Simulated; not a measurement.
## A series of single points on Hg

System: Hg (P6₃/mmc, 2 atoms in the cell).
Method: DFT, LDA (PW92), plane waves (420 eV) with PAW, scalar-relativistic, no spin polarisation.

The 6 runs differ only in the geometry, by an even scaling of the cell at fixed fractional positions.

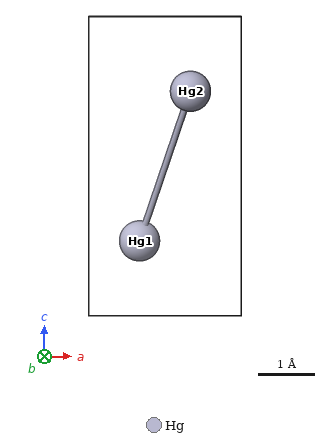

Figure 1. The structure of run 4 (ball-and-stick view of the cell of the calculation, along the b axis; atoms are numbered from 1 in the order of the input).

### Input of run 4
```yaml
crystal:
  lattice:
    - [3.1553623571, 0.0, 0.0]
    - [-1.5776811785, 2.7326239594, 0.0]
    - [0.0, 0.0, 5.3522345202]
  atoms:
    - { symbol: Hg, position: [0.3333333333, 0.6666666667, 0.25] }
    - { symbol: Hg, position: [0.6666666667, 0.3333333333, 0.75] }
hamiltonian:
  xc: lda
  pseudopotentials:
    kind: paw
    paw:
      Hg: "pseudopotentials/Hg.paw"
basis:
  ecutwfc: 420
  fft_grid_basis: typed
kpoints:
  mp_grid: { grid: [13, 13, 7], shift: [0, 0, 0] }
magnetization:
  spin_polarized: false
scf:
  occupations: { method: fermi_dirac, width: 0.1 }
  lower_state_search: "off"
output:
  stress: true
```

Run 2 differs from it as follows:
```diff
-    - [3.1553623571, 0.0, 0.0]
-    - [-1.5776811785, 2.7326239594, 0.0]
-    - [0.0, 0.0, 5.3522345202]
+    - [3.0722876241, 0.0, 0.0]
+    - [-1.536143812, 2.6606791302, 0.0]
+    - [0.0, 0.0, 5.2113202912]
```

### Results, with one run withheld

```csv
run,volume per atom (Å³),"free energy per atom, from the lowest run given (meV)",pressure (GPa)
1,19.525,67.39,9.68
2,21.300,?,?
3,22.187,0.00,−0.01
4,23.075,4.76,−1.61
5,23.962,16.90,−2.71
6,24.850,34.13,−3.47
```

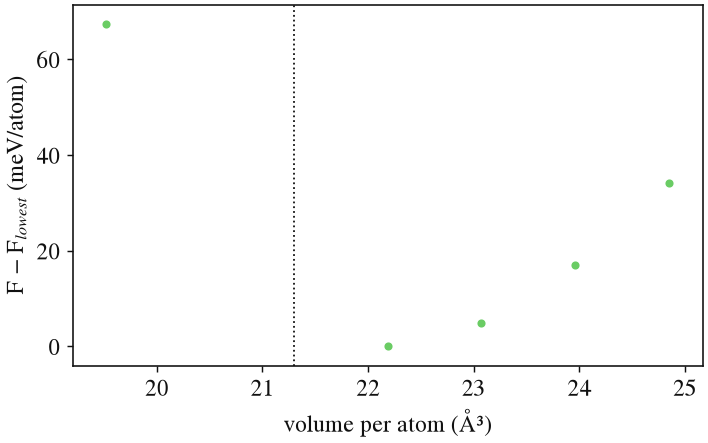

Figure 2. Free energy per atom of the runs given; the dotted line marks run 2.

Estimate the energy of run 2 from the others.

A cubic polynomial in V^(−2/3) (the Birch–Murnaghan form), fitted to the 5 runs given, misses them by at most 0.01 meV per atom. With x = V^(−2/3) − 0.12514 Å⁻², it reads F = 1.0553 − 1361 x + 4.3007e+05 x² + 6.5023e+06 x³ (meV per atom). At run 2 it gives 5.82 meV per atom, and the run itself gives 5.81. The slope of the fit gives a pressure −dF/dV of 2.24 GPa there, and the run prints 2.23 GPa. The fit has its minimum at 22.182 Å³ per atom, where V d²F/dV² gives 47.4 GPa. Cell shape and fractional positions are held, so this is the stiffness under even scaling; the relaxed bulk modulus wasn't computed.

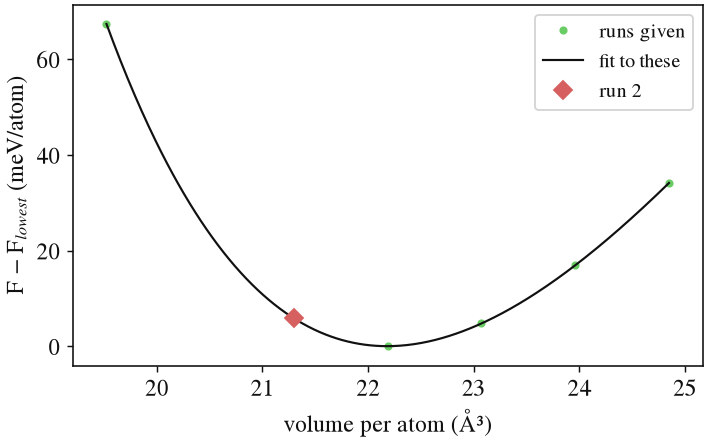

Figure 3. The fit and the withheld run.

### Output, shortened to warnings, some set-up lines, iterations and results (run 2)
```
Warning: [file] the record states the generating functional pbe (its physics header spells it `PBE`), which answers neither for hamiltonian.xc's functional nor for the lda family's — results may be inconsistent (PPs are generated against a specific XC)
Basis set: ecut = 420 eV, 821 PW (Γ)
Symmetry: 24 space group operations
k-points: 84 of 1183
Initial density: superposition of atomic densities (neutral atoms: chi_scale 0, normalization atom), corrected by the library's trained network
[...]
SCF iter   1: F=—  HF=-27044.798182 eV  |F-HF|=—  |Δ(HF+E_count)|=         —  Δρ=6.07e-3  dr2=7.27e-3  ethr=1.77e-3  ⟨swp⟩=5.2  Hψ=7666  notcnv=0
SCF iter   2: F=—  HF=-27044.797020 eV  |F-HF|=—  |Δ(HF+E_count)|=   1.16e-3  Δρ=3.02e-3  dr2=1.22e-3  ethr=1.82e-5  ⟨swp⟩=2.0  Hψ=3424  notcnv=0
SCF iter   3: F=—  HF=-27044.796747 eV  |F-HF|=—  |Δ(HF+E_count)|=   2.73e-4  Δρ=6.87e-4  dr2=6.60e-5  ethr=3.05e-6  ⟨swp⟩=2.0  Hψ=2817  notcnv=0
SCF iter   4: F=—  HF=-27044.796738 eV  |F-HF|=—  |Δ(HF+E_count)|=   8.40e-6  Δρ=9.11e-5  dr2=4.43e-6  ethr=1.65e-7  ⟨swp⟩=1.2  Hψ=2267  notcnv=0
SCF iter   5: F=—  HF=-27044.796738 eV  |F-HF|=—  |Δ(HF+E_count)|=   6.92e-8  Δρ=2.83e-5  dr2=3.44e-7  ethr=1.11e-8  ⟨swp⟩=2.5  Hψ=2986  notcnv=0
SCF iter   6: F=-27044.796738 eV  HF=-27044.796738 eV  |F-HF|=6.35e-9  |Δ(HF+E_count)|=   2.71e-8  Δρ=6.59e-6  dr2=1.65e-8  ethr=2.50e-10  ⟨swp⟩=4.0  Hψ=6734  notcnv=0
SCF 1 converged in 6 iterations: F = -27044.796738 eV  dr2 = 1.65e-8
SCF converged after 6 iterations
Free energy (F): -27044.796738 eV
Harris-Foulkes:  -27044.796738 eV  (|F-HF|=6.35e-9)
Internal energy: -27044.772151 eV  (E = F + TS)
E sigma→0 (E₀):  -27044.784445 eV
Entropy (-TS):   -0.024587 eV (-12.294 meV/atom)
Fermi energy:    16.618613 eV
--- Per-component energies (eV) ---
  E_band       = -711.991240
  E_kinetic    = 1211.367065
  E_local      = -4673.224109  (includes V_loc(G=0)·N_el)
  E_nonlocal   = 160.069718
  E_hartree    = 2006.238231
  E_xc         = -439.682216
  E_vxc        = -526.287170  (∫ρ·V_xc dr)
  E_paw        = -19310.587418  (= ΣΔE_a)
  E_vpaw       = -896.386219  (= ΣTr[D̂ρ^β])
  E_aug_tail   = 0.001680  (compensation charges beyond the density's cutoff)
  E_ewald      = -6000.107287
  E_core_change = 1.152185  (= ΣΔE_core)
  E_smearing   = -0.024587  (= −TS)
  E_closure    = 0.000000  (closes the sum)
  Σ components = -27044.796738   (vs F -27044.796738, Δ=0.00e0)
--- Stress (GPa, compression-positive) ---
        2.405157      -0.000000       0.000000
       -0.000000       2.405157       0.000000
        0.000000       0.000000       1.888954
  P = ⅓ Tr σ = 2.2331 GPa (22.331 kbar)
```

Warnings of the run: the PAW datasets were made with another functional. Spin–orbit coupling is left out, which matters for Hg.

Timing: 6 timed runs behind this (inputs of 2 atoms) took 1.6 to 2 s of wall time each (median 1.8 s), on 2 threads of Arm Neoverse V1. The hosts were shared, and the program was a development build.
